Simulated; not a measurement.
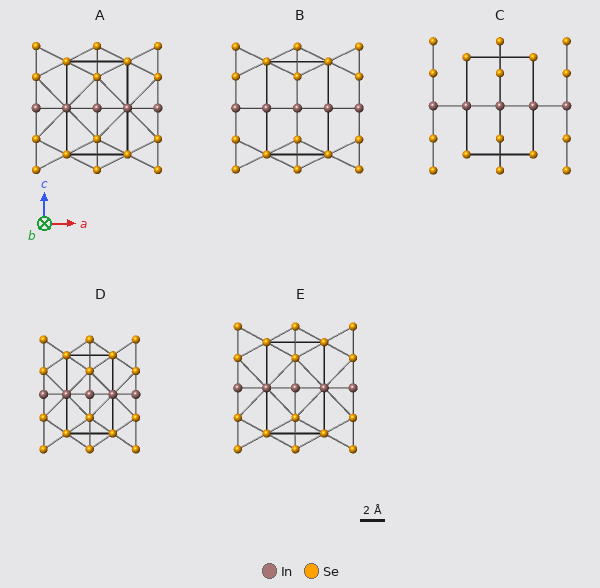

5 geometries from one relaxation of solid In2Se3 (a generated structure, set up in Pmmm) (coarse preliminary run), in shuffled order. Style: ball-and-stick. Shown: the cell of the calculation, along the b axis.

Theory: DFT PBE, scalar-relativistic, plane waves, PAW. Set-up: plane-wave cutoff 420 eV; k-point mesh 4 × 4 × 4; occupations gaussian; smearing width 0.1 eV; no spin polarisation; cell and atoms relaxed; force threshold 0.04 eV/Å; at most 70 steps.

### Order the frames from highest to lowest energy.

D, E, A, B, C. They are steps 0, 5, 9, 13, 25, at +4882 meV per atom, +510 meV per atom, +391 meV per atom, +235 meV per atom relative to the last. The largest moves relative to the cell, 0.31 Å, are those of Se atoms. In stays in place. The volume changes by −0.1 %, with a 3.890 → 5.620 Å (+44.5 %), b 5.387 → 2.994 Å (−44.4 %), c 6.585 → 8.190 Å (+24.4 %). Some distances before and after: In–In 5.387 → 2.994 Å, Se–Se 5.387 → 2.994 Å, In–Se 2.764 → 3.934 Å, In–In 1.945 → 2.810 Å. Near contacts open, among them: Se–Se (2.36 → 3.11 Å). The space group stays Pmmm (No. 47). After 22 accepted moves (25 points after the start) the energy has fallen by 4882 meV per atom. Largest force component: 15 eV/Å at the start, 0.004 eV/Å at the end. Pressure: 83.52 GPa at the start and −0.06 GPa at the end. The line search rejected the trial step at point 16 of the run, counted from 0. The SCF was repeated twice at an unchanged geometry on a basis and grid sized afresh for the cell, which shifted the energy by 121 meV per atom at most. Cost: 4.5 min on 1 thread of Intel(R) Xeon(R) Platinum 8223CL CPU @ 3.00GHz (Skylake/Cascade Lake), with other jobs on the host, peak memory 0.51 GiB.

Limits of the set-up: the k-point mesh may be coarse for a cell with partly filled bands.
